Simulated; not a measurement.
## Electronic structure of In3As2N in real space

Input

```
crystal:
  lattice:
    - [-2.035123379, 2.035123379, 8.5014169793]
    - [2.035123379, -2.035123379, 8.5014169793]
    - [2.035123379, 2.035123379, -8.5014169793]
  atoms:
    - { symbol: "N", position: [0.0, 0.0, 0.0] }
    - { symbol: In, position: [0.5606159231, 0.0606159231, 0.5] }
    - { symbol: As, position: [0.6554781942, 0.6554781942, 0.0] }
    - { symbol: In, position: [0.25, 0.75, 0.5] }
    - { symbol: As, position: [0.3445218058, 0.3445218058, 0.0] }
    - { symbol: In, position: [0.9393840769, 0.4393840769, 0.5] }
kpoints:
  mp_grid: { grid: [8, 8, 8] }
  band_path:
    path:
      - [0.0, 0.0, 0.0]
      - [0.0, 0.0, 0.5]
      - [0.25, 0.25, 0.25]
      - [0.0, 0.5, 0.0]
      - [0.5, 0.5, -0.5]
      - [0.2643264589, 0.7356735411, -0.2643264589]
      - [-0.2643264589, 0.2643264589, 0.2643264589]
      - [-0.0286529179, 0.0286529179, 0.5]
      - [0.5, 0.5, -0.0286529179]
      - [0.1, 0.1, -0.1]
    npoints: 1
hamiltonian:
  xc: r2scan
scf:
  occupations: { method: fermi_dirac, width: 0.02 }
  n_extra_bands: 5
output:
  forces: true
  stress: true
  eigenvalues: true
  write_density: true
  write_potential: true
  elf: true
  volumetric_format: npy
```

Run with:

```sh
dft run input.yaml --threads 4 --pin off --max-ram 6451MiB --backend cpu --events-out ev --progress --plain --runs-dir out
```

Below, planes, directions and counts refer to the conventional cell (a = 4.07 Å, b = 4.07 Å, c = 17.00 Å, α = 90.00°, β = 90.00°, γ = 90.00°).

Space group I-4m2; started from the ordered alloy on zincblende lattice prototype, which need not be the ambient phase.

Computed with DFT, r2SCAN, plane waves, PAW.

Core electrons are frozen (PAW), and the valence fields are smoothed inside the atomic spheres.

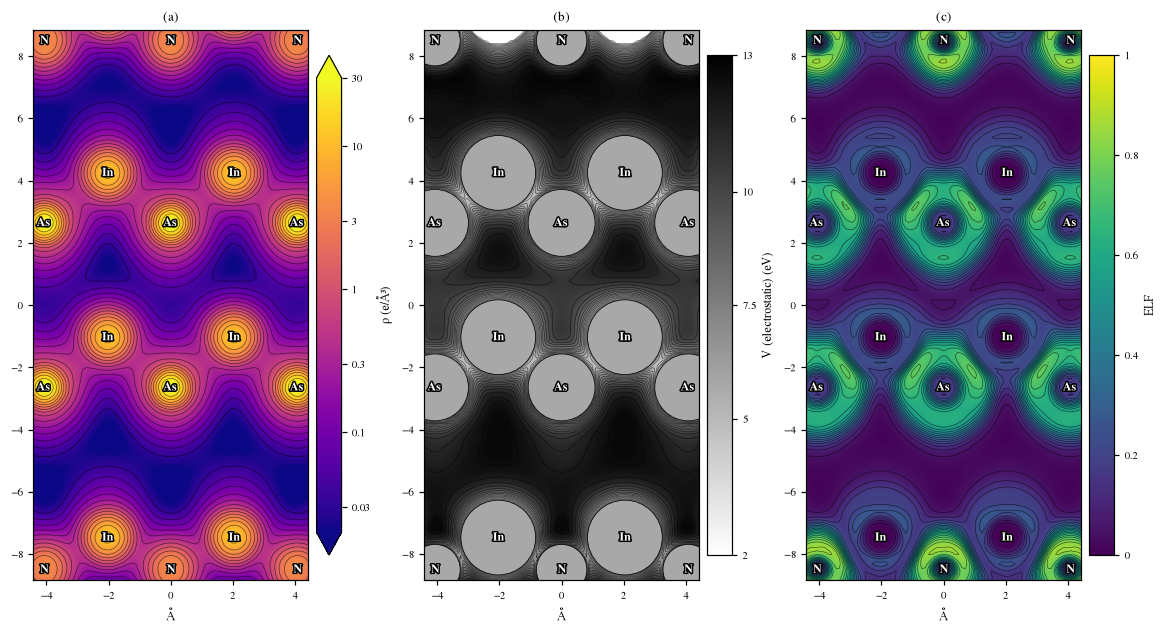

Figure 1. (a) valence charge density (pseudo); (b) electrostatic potential (local pseudopotential plus Hartree) felt by an electron; (c) ELF on the (100) plane of the conventional cell. Grey discs cover the atomic cores in the potential map.

Question: Describe what can be read from this map.

Answer: Atoms in the plane: N, In and As. In–N (2.28 Å): ρ is about 0.46 e/Å³ halfway; the ELF peaks at about 0.85 in the valence shell of N, 0.7 Å from its nucleus, and is about 0.25 at the midpoint; no shared electron pair shows on this line. In–As (2.59 Å): ρ at the midpoint is about 0.44 e/Å³; the ELF is about 0.55 at the midpoint. Between the atoms the lowest density in this plane is 0.01 e/Å³. Outside the cores the potential energy rises away from the atoms and is highest about 1.3 Å from the nearest atoms; its zero is arbitrary.

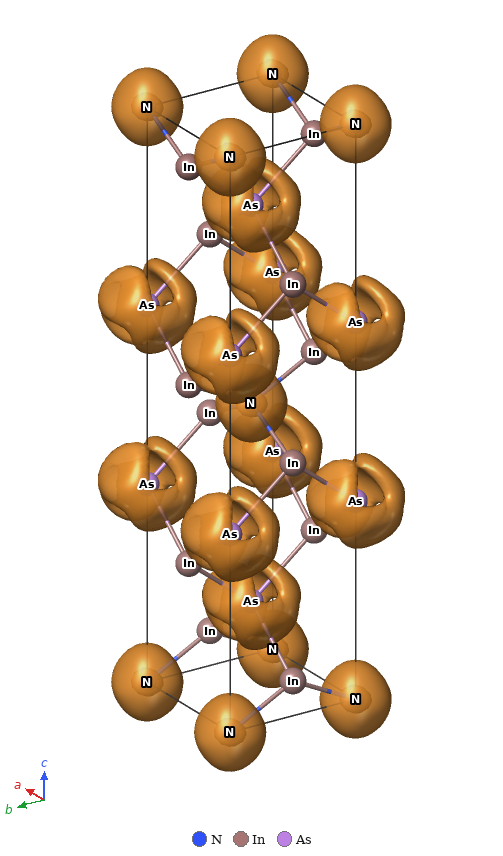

Figure 2. Isosurface of the electron localisation function at 0.65 (orange), seen at an oblique angle. Only the valence region is drawn (cores and ρ < 0.01 e/Å³ removed). Sticks mark near contacts.

Question: Where are the electrons localised?

Answer: The surface consists of four regions wrapped around As (the valence shell of each) and two regions wrapped around N (the valence shell of each), counted in one cell of 12 atoms. Any copies at cell faces, edges or corners count once.

The r2SCAN single point behind this (6 atoms in its input) took 24 s of wall time on 4 threads of Arm Neoverse V2, with a peak memory of 0.96 GiB. The host was shared, and the program was a development build.
